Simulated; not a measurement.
# FeS: what the fields show

Input

```
crystal:
  lattice:
    - [3.4468486829, 0.0, 0.0]
    - [-1.7234243414, 2.9850585224, 0.0]
    - [0.0, 0.0, 5.641341835]
  atoms:
    - { symbol: Fe, position: [0.0, 0.0, 0.0], spin: 3.18 }
    - { symbol: S, position: [0.6666666667, 0.3333333333, 0.25], spin: 0.14 }
    - { symbol: Fe, position: [0.3333333333, 0.6666666667, 0.5], spin: 3.18 }
    - { symbol: S, position: [0.6666666667, 0.3333333333, 0.75], spin: 0.14 }
basis:
  ecutwfc: 420
kpoints:
  mp_grid: { grid: [12, 12, 6] }
hamiltonian:
  xc: pbe
scf:
  occupations: { method: gaussian, width: 0.1 }
output:
  forces: true
  stress: true
  eigenvalues: true
  populations: true
  write_density: true
  write_potential: true
  elf: true
  volumetric_format: npy
magnetization:
  spin_polarized: true
relax:
  adjacent_minimum: "off"
  f_tol: 0.01
  max_steps: 45
  cell: { stress_tol: 0.05 }
```

Launched as:

```sh
dft run input.yaml --threads 2 --pin off --max-ram 4096MiB --backend cpu --events-out ev --progress --plain --runs-dir out
```

Below, planes, directions and counts refer to the conventional cell (a = 3.16 Å, b = 3.16 Å, c = 6.40 Å, α = 90.00°, β = 90.00°, γ = 120.00°).

The fields are those of the relaxed geometry.

Space group P6₃/mmc; a generated structure, not necessarily the stable one; the SCF solution may not be the lowest one; the program warned that another magnetic order may lie lower; spin-polarised.

These are results of DFT PBE, scalar-relativistic, plane waves, PAW, not measurements.

Core electrons are frozen (PAW), and the valence fields are smoothed inside the atomic spheres.

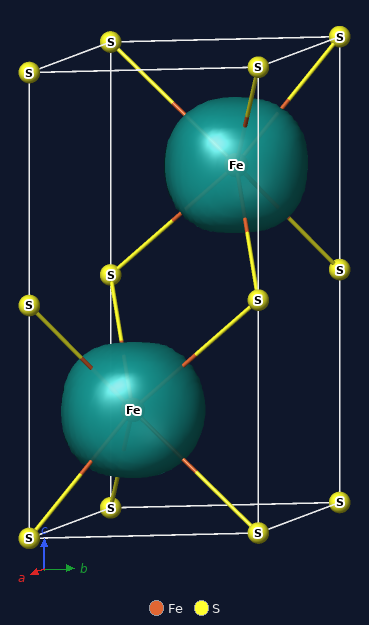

Figure 1. Isosurface of the spin density (up minus down) at +0.08 e/Å³ (teal), seen slightly off an axis. Sticks mark near contacts.

Question: Where is the spin, and how is it ordered?

Answer: The spin density sits on Fe: +2.6 μB (×2) in one cell of 4 atoms, with smaller moments on S (up to +0.06 μB): parallel moments (a ferromagnetic arrangement) in this solution. The cell of the calculation (4 atoms) carries 5.5 μB of net spin moment.

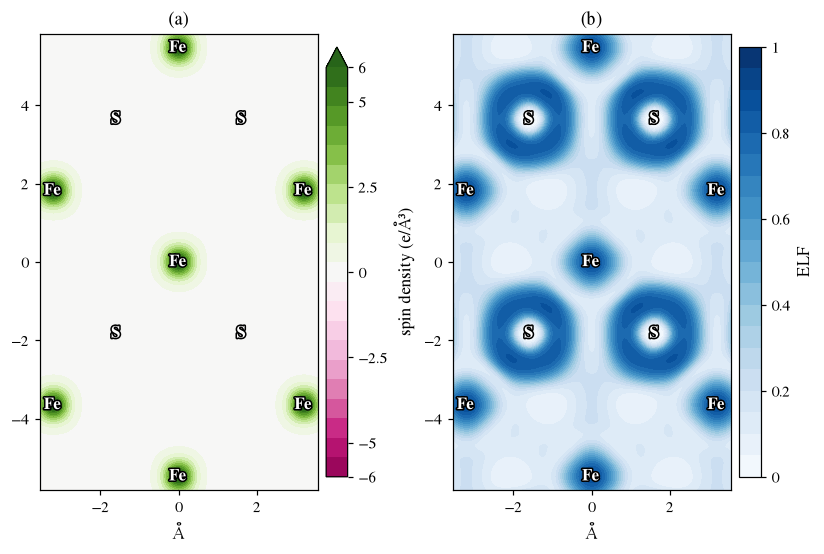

Figure 2. (a) magnetisation density (up minus down); (b) ELF on the (110) plane of the conventional cell.

Question: Read the bonding off the picture.

Answer: The section cuts through Fe and S sites.
Fe–S (2.43 Å): the ELF peaks at about 0.85 in the valence shell of S, 0.8 Å from its nucleus, and is about 0.45 at the midpoint.
The features right at Fe lie inside the PAW spheres, where the map follows smoothed inner orbitals and isn't to be read closely.

Time and hardware: the PBE cell relaxation behind this (4 atoms in its input) needed 38 s of wall time on 2 threads of AMD EPYC 9R45 (Zen 5), with a peak memory of 0.58 GiB. The host was shared, and the program was a development build.
